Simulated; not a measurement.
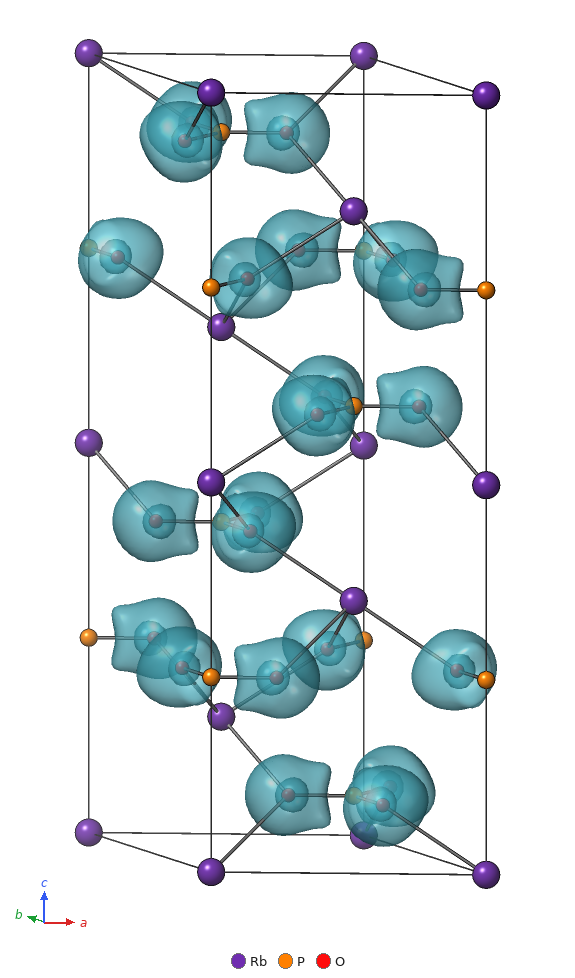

RbPO$_{3}$. Isosurface of the ELF at 0.7 (cyan), seen at an oblique angle. Only the valence region is drawn (cores and ρ < 0.01 e/Å³ removed). Sticks mark near contacts.

Space group R-3c; a cell that goes back to a database of computed crystals (as listed there, or changed since), not necessarily the ambient phase; started from the NaCO3-167 prototype, which need not be the ambient phase.

Computed with DFT, r2SCAN+rVV10, plane waves, PAW.

Core electrons are frozen (PAW), and the valence fields are smoothed inside the atomic spheres.

Where are the electrons localised?

The surface consists of 18 regions on O in which the atom's valence shell and bonds are merged, counted in one cell of 30 atoms. Regions shared between cells count once.

Values along some short contacts:
P–O (1.48 Å): the ELF peaks at about 0.80 between the atoms, as expected for a shared but strongly polarised pair. Rb–O (2.85 Å): the ELF is about 0.05 at the midpoint; a largely ionic contact.

Does the calculation make it a metal, or give it a gap?

It is gapped, with a Kohn–Sham gap of 4.0 eV at the computed k-points (the band edges may lie off the mesh, which would make the gap smaller).

The r2SCAN+rVV10 relaxation behind this (10 atoms in its input) took 60 s (wall time) on 4 threads of Intel Xeon Platinum 8488C (Sapphire Rapids), with a peak memory of 1.9 GiB. The command was `dft run input.yaml --threads 4 --pin off --max-ram 4608MiB --backend cpu --events-out ev --progress --plain --runs-dir out`. The host was shared, and the program was a development build.
